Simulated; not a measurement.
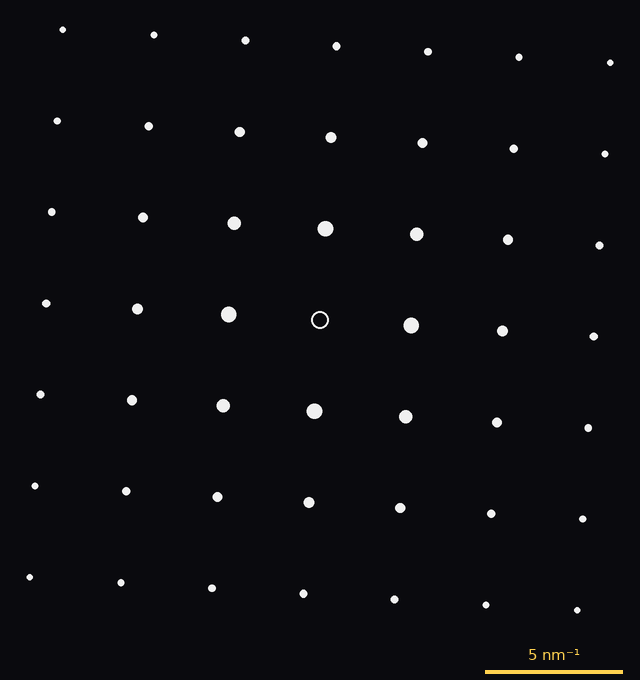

Computed electron diffraction pattern, 200 kV, single scattering only, B = 1 Å².

It belongs to La, space group Im-3m (No. 229), a = 4.23 Å. Structure: coordinates from a relaxation with the program, DFT, PBE, plane waves (420 eV) with PAW, scalar-relativistic; the starting structure was generated, so it need not be a known form of this composition.

```csv
atom,site,symmetry,x,y,z
La,2a,m-3m,0.0000,0.0000,0.0000
```

Which low-index zone axis gives this pattern?

The spots form a square net with both shortest vectors at d = 2.99 Å, 90.0° apart. They index as 1 -1 0 and 1 1 0, so the zone axis is [001] (or an equivalent direction of <001>).

Which reflections of this zone are missing, and why?

The lattice centring (I) removes all reflections that break h + k + l = 2n.

List the strongest reflections.

Strongest reflections with d > 0.92 Å, one of each family (|F|² from tabulated Gaussian fits of the electron scattering factors, times a small damping for the curvature of the Ewald sphere):

```tsv
hkl	d (Å)	I (strongest = 100)
1 1 0	2.995	100
2 0 0	2.117	50
2 2 0	1.497	22
3 1 0	1.339	16
4 0 0	1.059	7
3 3 0	0.998	6
```

Timing: the PBE relaxation behind this took 8.4 s of wall time on one thread of Intel Xeon Platinum 8259CL (Skylake/Cascade Lake). Launch command: `dft run input.yaml --threads 1 --pin off --max-ram 3584MiB --backend cpu --events-out ev --progress --plain --runs-dir out`. The host was shared with other jobs. The program was a development build.
